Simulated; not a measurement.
Consider Ti.

```xyz
1
Lattice="2.7598 0.0000 0.0000 0.0000 2.7598 0.0000 0.0000 0.0000 2.7598" Properties=species:S:1:pos:R:3 pbc="T T T"
Ti    0.0000    0.0000    0.0000
```

Space group Pm-3m; set up as Ti, simple cubic; a generated structure, not necessarily the stable one; changed on purpose from its base cell (volume × 1.08); computed pressure about −4 GPa in this cell; spin-polarised.

Computed with DFT, r2SCAN, plane waves (500 eV) with PAW, scalar-relativistic.

> What can the converged valence pseudo-density, electron localisation function and spin density tell about the bonding?

Ti–Ti (2.76 Å): the density is about 0.21 e/Å³ at the midpoint; the ELF is about 0.30 at the midpoint.
The largest spin moments sit on Ti: +1.3 μB in one cell of 1 atoms: parallel main moments, as the calculation's own cell holds one site of this kind. The cell of the calculation (1 atoms) carries 1.7 μB of net spin moment.

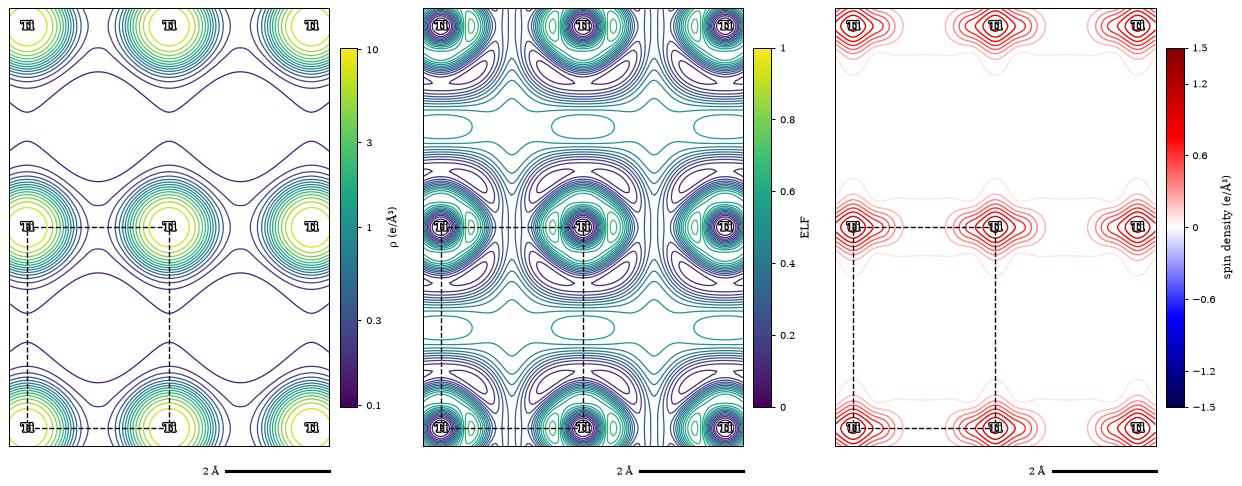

Computed valence pseudo-density, electron localisation function and spin density on the (101) plane of the conventional cell, in this order. 

Timing: a run of the r2SCAN equation of state behind this took 9.8 s (wall time) on 2 threads of Intel Xeon Platinum 8259CL (Skylake/Cascade Lake), with a peak memory of 0.41 GiB. The host was shared with other jobs. The program was a development build.
